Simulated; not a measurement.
Input file:

```
crystal:
  lattice:
    - [1.8510921909, 1.0687285747, 9.6059089163]
    - [-1.8510921909, 1.0687285747, 9.6059089163]
    - [0.0, -2.1374571494, 9.6059089163]
  atoms:
    - { symbol: Zr, position: [0.6144489576, 0.6144489576, 0.6144489576] }
    - { symbol: Zr, position: [0.3855510424, 0.3855510424, 0.3855510424] }
    - { symbol: S, position: [0.2315987016, 0.2315987016, 0.2315987016] }
    - { symbol: S, position: [0.7684012984, 0.7684012984, 0.7684012984] }
    - { symbol: S, position: [0.0, 0.0, 0.0] }
basis:
  ecutwfc: 420
kpoints:
  mp_grid: { grid: [12, 12, 12] }
  band_path:
    path:
      - [[0.0, 0.0, 0.0], [0.5, 0.5, 0.5], [0.82508119, 0.17491881, 0.5]]
      - [[0.5, -0.17491881, 0.17491881], [0.5, 0.0, 0.0], [0.0, 0.0, 0.0], [0.3374594, -0.3374594, 0.0]]
      - [[0.6625406, 0.0, 0.3374594], [0.5, 0.0, 0.5], [0.0, 0.0, 0.0]]
    npoints: 14
hamiltonian:
  xc: pbe
scf:
  occupations: { method: gaussian, width: 0.1 }
  n_extra_bands: 12
output:
  forces: true
  stress: true
  eigenvalues: true
  populations: true
  dos: { projected: true, de: 0.02, nscf_kmesh: { grid: [15, 15, 15] } }
  bader: true
  write_density: true
  write_potential: true
  elf: true
  volumetric_format: npy
```

Command:

```sh
dft run input.yaml --threads 1 --pin off --max-ram 2560MiB --backend cpu --events-out ev --progress --plain --runs-dir out
```

Below, planes, directions and counts refer to the conventional cell (a = 3.70 Å, b = 3.70 Å, c = 28.82 Å, α = 90.00°, β = 90.00°, γ = 120.00°).

Space group R-3m; a cell that goes back to a database of computed crystals (as listed there, or changed since), not necessarily the ambient phase; a generated structure, not necessarily the stable one.

All numbers below come from DFT PBE, scalar-relativistic, plane waves, PAW.

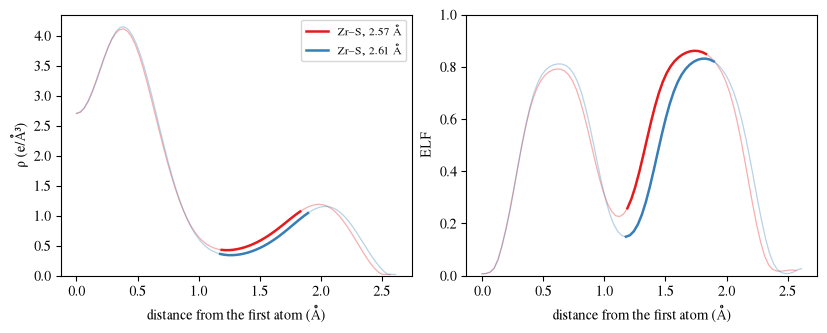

Zr2S3. Valence charge density (pseudo) and ELF along straight lines between neighbouring atoms. Thin, pale parts lie inside the atomic spheres.

In a PAW calculation such maps are meaningful between the atoms, not at the nuclei.

What can be read from the curves?

Zr–S (2.57 Å): the density is about 0.43 e/Å³ at the midpoint; the ELF peaks at about 0.85 in the valence shell of S, 0.8 Å from its nucleus, and is about 0.40 at the midpoint.
Zr–S (2.61 Å): ρ at the midpoint is about 0.34 e/Å³; the ELF peaks at about 0.85 in the valence shell of S, 0.8 Å from its nucleus, and is about 0.25 at the midpoint; no shared electron pair shows on this line.

Run time: the PBE single point behind this (5 atoms in its input) took 2.1 min of wall time on one thread of Arm Neoverse V2, with a peak memory of 1 GiB. The host was shared, so the time is rough. The program was a development build.
